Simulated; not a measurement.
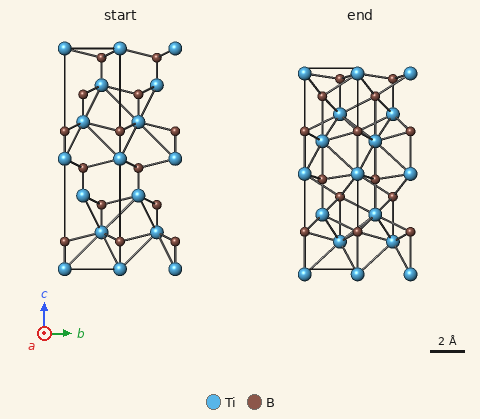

The structure of crystalline TiB (a generated structure, set up in P6_3mc) before (left) and after (right) a relaxation, at one scale.

A ball-and-stick model of the cell of the calculation, repeated 1 × 2 × 1 with one cell outlined, seen along the a axis.

Case: stacking ABCACB.

Computed with DFT PBEsol, scalar-relativistic, plane waves, PAW.

Input
```yaml
crystal:
  lattice:
    - [3.8296272382, 0.0, 0.0]
    - [-1.9148136191, 3.3165544753, 0.0]
    - [0.0, 0.0, 13.239125402]
  atoms:
    - { symbol: Ti, position: [0.0, 0.0, 0.0] }
    - { symbol: B, position: [0.0, 0.0, 0.125] }
    - { symbol: Ti, position: [0.3333333333, 0.6666666667, 0.1666666667] }
    - { symbol: B, position: [0.3333333333, 0.6666666667, 0.2916666667] }
    - { symbol: Ti, position: [0.6666666667, 0.3333333333, 0.3333333333] }
    - { symbol: B, position: [0.6666666667, 0.3333333333, 0.4583333333] }
    - { symbol: Ti, position: [0.0, 0.0, 0.5] }
    - { symbol: B, position: [0.0, 0.0, 0.625] }
    - { symbol: Ti, position: [0.6666666667, 0.3333333333, 0.6666666667] }
    - { symbol: B, position: [0.6666666667, 0.3333333333, 0.7916666667] }
    - { symbol: Ti, position: [0.3333333333, 0.6666666667, 0.8333333333] }
    - { symbol: B, position: [0.3333333333, 0.6666666667, 0.9583333333] }
basis:
  ecutwfc: 420
kpoints:
  mp_grid: { grid: [12, 12, 4] }
hamiltonian:
  xc: pbesol
scf:
  occupations: { method: gaussian, width: 0.1 }
output:
  forces: true
  stress: true
  eigenvalues: true
  populations: true
relax:
  adjacent_minimum: "off"
  f_tol: 0.01
  max_steps: 45
  cell: { stress_tol: 0.05 }
```

Command:
```bash
dft run input.yaml --threads 1 --pin off --max-ram 2560MiB --backend cpu --events-out ev --progress --plain --runs-dir out
```

### Summarise the run.

The run was cut off at its time limit before the relaxation converged, so the last structure is only a point on the way. The energy falls by 1472 meV per atom in 6 geometry steps. Largest force component: 9.9 eV/Å at the start, 0.77 eV/Å at the end. Pressure: 20.05 GPa at the start and −1.69 GPa at the end. The largest moves relative to the cell, 0.83 Å, are those of B4 and B10. B4 goes along +c. By element the largest moves are B 0.83 Å, Ti 0.75 Å. The volume changes by −16.6 %, with a = b 3.830 → 3.666 Å (−4.3 %), c 13.239 → 12.052 Å (−9.0 %). Near-neighbour distances that change, for instance: B2–Ti5 3.535 → 2.354 Å, Ti3–B4 1.655 → 2.705 Å, B4–Ti7 3.535 → 2.517 Å, Ti1–B2 1.655 → 2.552 Å. New near contacts form: B2–Ti5 (3.53 → 2.35 Å), B4–Ti7 (3.53 → 2.52 Å), B6–Ti9 (2.76 → 2.28 Å), B8–Ti11 (3.53 → 2.35 Å). Bond angles that change, for instance: Ti3–B4–Ti5 104.0° → 62.9°, Ti7–B8–Ti9 104.0° → 74.3°, Ti5–B4–Ti5 114.3° → 100.9°. The space group stays P6_3mc (No. 186).

Time and hardware: the PBEsol cell relaxation behind this (12 atoms in its input) was stopped at its time limit after 7.6 min of wall time on one thread of Arm Neoverse V2, with a peak memory of 0.66 GiB. The host was shared, so the time is rough. The program was a development build.
